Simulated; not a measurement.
# Run report: GeSe, single-point calculation (part 2 of 2)

Continued. System: GeSe (Fm-3m, 2 atoms in the cell). Method: DFT, HSE06, plane waves, PAW, no spin polarisation; cutoff 420 eV, 6×6×6 k-mesh, Fermi–Dirac smearing of 0.02 eV. The structure was built on a prototype by a generator. The geometry comes from this level: r2SCAN (a point of a series of strains).

**File bands.tsv**
```
# k_distance	band_0	band_1	band_2	band_3	band_4	band_5	band_6	band_7	band_8	band_9	band_10	band_11	band_12	band_13	band_14	band_15	band_16	band_17	band_18
# fermi_ev = 9.772728
# lock_threshold_ev = 1e-6
# [0, 0, 0] at k_distance = 0.000000
# [0.5, 0, 0.5] at k_distance = 1.117650
# [0.625, 0.25, 0.625] at k_distance = 1.512799
# [0.375, 0.375, 0.75] at k_distance = 2.197218
# [0.5, 0.5, 0.5] at k_distance = 2.881636
# [0.5, 0.25, 0.75] at k_distance = 3.671934
# [-0.018229, -0.010986, 0.490723] at k_distance = 4.491052
# levels_relative_to = fermi_ev
# free_energy_ev = -9766.645802
# largest_residual_norms_ev = 9.229e-5 9.222e-5 4.863e-5 7.835e-5 9.450e-5 4.002e-4 4.004e-4 2.723e-4 5.544e-4 5.563e-4 3.203e-4 4.258e-4 1.036e-3 1.071e-3 6.002e-4 4.635e-4 7.869e-4 6.032e-4 9.110e-4
0.000000	-52.365865	-52.365865	-52.361338	-52.361338	-52.361338	-28.895701	-28.895701	-28.885077	-28.885077	-28.885077	-16.826075	-6.179316	-2.988704	-2.988704	-2.988704	4.503331	4.503331	4.503331	6.253096
1.117650	-52.365957	-52.365717	-52.361375	-52.360938	-52.360938	-28.905713	-28.893002	-28.887405	-28.878786	-28.878786	-14.800380	-8.370953	-7.501281	-5.037279	-5.037279	2.885512	6.197777	6.197777	7.629642
1.512799	-52.365905	-52.365737	-52.361287	-52.361023	-52.361004	-28.903160	-28.895261	-28.885197	-28.880437	-28.879646	-14.745298	-9.658975	-6.974630	-4.423824	-3.683392	3.811037	3.902008	5.548400	6.802659
2.197218	-52.365905	-52.365737	-52.361287	-52.361023	-52.361004	-28.903160	-28.895261	-28.885197	-28.880437	-28.879646	-14.745298	-9.658975	-6.974630	-4.423824	-3.683392	3.811037	3.902008	5.548400	6.802659
2.881636	-52.365797	-52.365797	-52.361215	-52.361155	-52.361155	-28.898646	-28.898646	-28.884253	-28.881280	-28.881280	-15.160369	-10.912470	-2.735927	-2.735927	-0.082378	0.082378	0.654219	0.654219	9.886544
3.671934	-52.365901	-52.365736	-52.361180	-52.361180	-52.360940	-28.902544	-28.895957	-28.883176	-28.883176	-28.878798	-14.681262	-9.569398	-6.502838	-6.502838	-1.402598	1.230293	5.929387	5.929387	7.754577
4.491052	-52.365797	-52.365796	-52.361214	-52.361156	-52.361155	-28.898659	-28.898636	-28.884247	-28.881287	-28.881276	-15.158966	-10.909561	-2.767041	-2.744363	-0.173234	0.108554	0.666537	0.757854	9.864751
```

**File rho_z.tsv**
```
# z_ang	rho[e/angstrom^3]
# format = dft-planar-average/11
# lattice	0.000000000	2.810890565	2.810890565
# lattice	2.810890565	0.000000000	2.810890565
# lattice	2.810890565	2.810890565	0.000000000
# sites	2
# site	32	0.000000000	0.000000000	0.000000000
# site	34	2.810890565	2.810890565	2.810890565
0.000000	1.391680e0
0.147230	1.221433e0
0.294459	8.558157e-1
0.441689	5.365058e-1
0.588918	3.562085e-1
0.736148	2.803703e-1
0.883378	2.577836e-1
1.030607	2.638200e-1
1.177837	2.999086e-1
1.325067	3.843400e-1
1.472296	5.509977e-1
1.619526	8.269235e-1
1.766755	1.167899e0
1.913985	1.420021e0
2.061215	1.420021e0
2.208444	1.167899e0
2.355674	8.269235e-1
2.502903	5.509977e-1
2.650133	3.843400e-1
2.797363	2.999086e-1
2.944592	2.638200e-1
3.091822	2.577836e-1
3.239051	2.803703e-1
3.386281	3.562085e-1
3.533511	5.365058e-1
3.680740	8.558157e-1
3.827970	1.221433e0
```

**File v_z.tsv**
```
# z_ang	v_es[eV]	v_tot[eV]
# format = dft-planar-average/11
# xc	hse06
# density_cutoff_ev	1680
# datasets	Ge=:simpson_from_first_knot:soft:fock:shift=0	Se=:simpson_from_first_knot:soft:fock:shift=0
# lattice	0.000000000	2.810890565	2.810890565
# lattice	2.810890565	0.000000000	2.810890565
# lattice	2.810890565	2.810890565	0.000000000
# sites	2
# site	32	0.000000000	0.000000000	0.000000000
# site	34	2.810890565	2.810890565	2.810890565
0.000000	3.724476e0	-4.445206e0
0.147230	3.874891e0	-4.287677e0
0.294459	4.297130e0	-3.841301e0
0.441689	4.911786e0	-3.185952e0
0.588918	5.612154e0	-2.433231e0
0.736148	6.268068e0	-1.737935e0
0.883378	6.690056e0	-1.328191e0
1.030607	6.820416e0	-1.254299e0
1.177837	6.773838e0	-1.377381e0
1.325067	6.709469e0	-1.553036e0
1.472296	6.721803e0	-1.689322e0
1.619526	6.774340e0	-1.789919e0
1.766755	6.821837e0	-1.864843e0
1.913985	6.848911e0	-1.903937e0
2.061215	6.848911e0	-1.903937e0
2.208444	6.821837e0	-1.864843e0
2.355674	6.774340e0	-1.789919e0
2.502903	6.721803e0	-1.689322e0
2.650133	6.709469e0	-1.553036e0
2.797363	6.773838e0	-1.377381e0
2.944592	6.820416e0	-1.254299e0
3.091822	6.690056e0	-1.328191e0
3.239051	6.268068e0	-1.737935e0
3.386281	5.612154e0	-2.433231e0
3.533511	4.911786e0	-3.185952e0
3.680740	4.297130e0	-3.841301e0
3.827970	3.874891e0	-4.287677e0
```

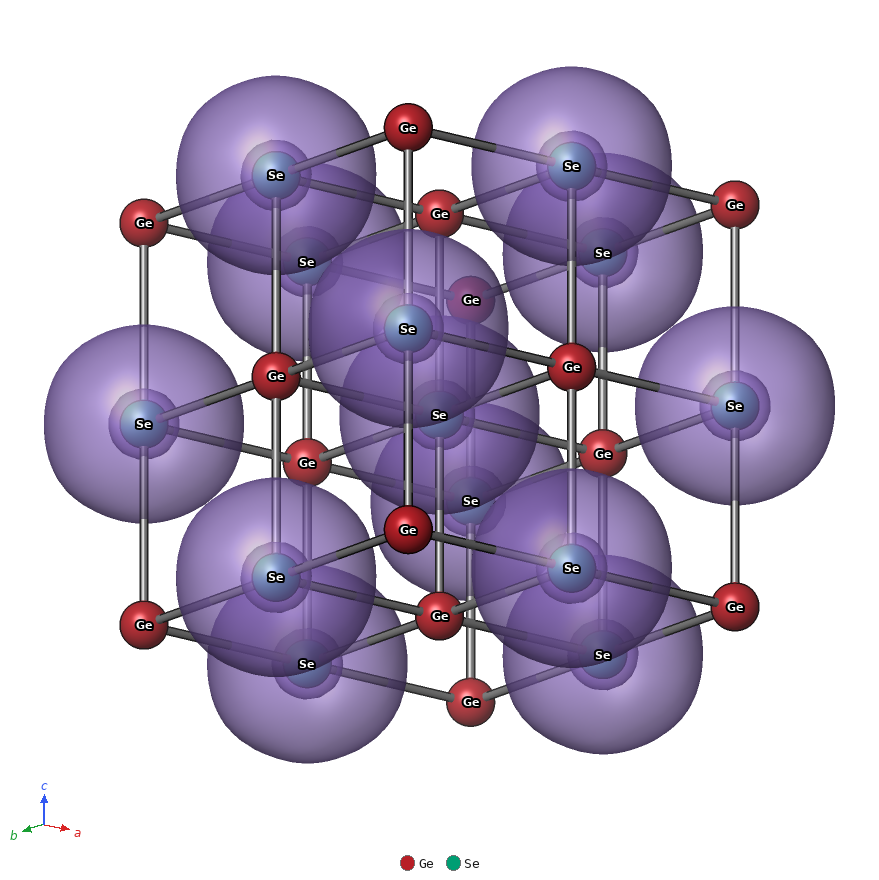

Figure 1. Isosurface of the ELF at 0.55 (purple), seen at an oblique angle. Only the valence region is drawn (cores and ρ < 0.01 e/Å³ removed). Sticks mark near contacts. The outline is the cell set on symmetry axes. Along the contacts the grid gives the following. Ge–Se (2.81 Å): the ELF peaks at about 0.80 in the valence shell of Se, 0.8 Å from its nucleus, and drops to about 0.40 between the two atoms. Core electrons are frozen (PAW), so the fields are smoothed inside the atomic spheres.

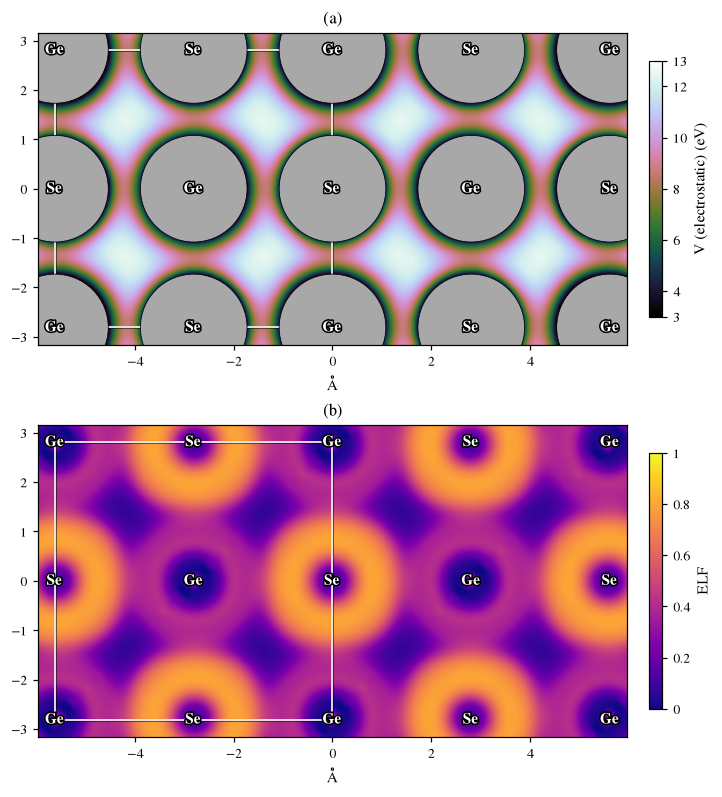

Figure 2. (a) electrostatic potential (local pseudopotential plus Hartree) felt by an electron; (b) electron localisation function on the (001) plane of the conventional cell. Grey discs, where drawn, cover atomic cores. Ge–Se (2.81 Å): the ELF peaks at about 0.80 in the valence shell of Se, 0.8 Å from its nucleus, and drops to about 0.40 between the two atoms. Outside the cores the potential energy rises away from the atoms and is highest about 2.0 Å from the nearest atoms; outside the discs it spans about 9 eV, and its zero is arbitrary.

This output came from the following input.

**Input**
```yaml
crystal:
  lattice:
    - [0.0, 2.8108905654, 2.8108905654]
    - [2.8108905654, 0.0, 2.8108905654]
    - [2.8108905654, 2.8108905654, 0.0]
  atoms:
    - { symbol: Ge, position: [0.0, 0.0, 0.0] }
    - { symbol: Se, position: [0.5, 0.5, 0.5] }
kpoints:
  mp_grid: { grid: [6, 6, 6] }
  band_path:
    path:
      - [0.0, 0.0, 0.0]
      - [0.5, 0.0, 0.5]
      - [0.625, 0.25, 0.625]
      - [0.375, 0.375, 0.75]
      - [0.5, 0.5, 0.5]
      - [0.5, 0.25, 0.75]
      - [-0.018229, -0.010986, 0.490723]
    npoints: 1
hamiltonian:
  xc: hse06
scf:
  occupations: { method: fermi_dirac, width: 0.02 }
  n_extra_bands: 4
output:
  forces: true
  stress: true
  eigenvalues: true
  write_density: true
  write_potential: true
  elf: true
  volumetric_format: npy
```

**Key numbers**

| quantity | value |
| --- | --- |
| outcome | converged |
| space group (tolerance 0.01 Å) | Fm-3m (225) |
| electrons treated | 30 |
| free energy | −9766.6458 eV |
| Fermi energy | 9.773 eV |
| band gap | 0.16 eV |
| pressure | 0.03 GPa |
| largest force (length of the vector) | under 0.001 eV/Å |
| hardware | 1 × NVIDIA H100 80GB HBM3, 2 threads of AMD EPYC (Zen 3), 1656 GiB of memory available, shared host |
| wall time | 31 s (CPU time 43 s) |
| peak memory | 2.4 GiB |

**Notes**

Warnings of the run: the exchange loop's threshold is looser than advised for the stress; the SCF threshold is looser than advised for the printed stress.
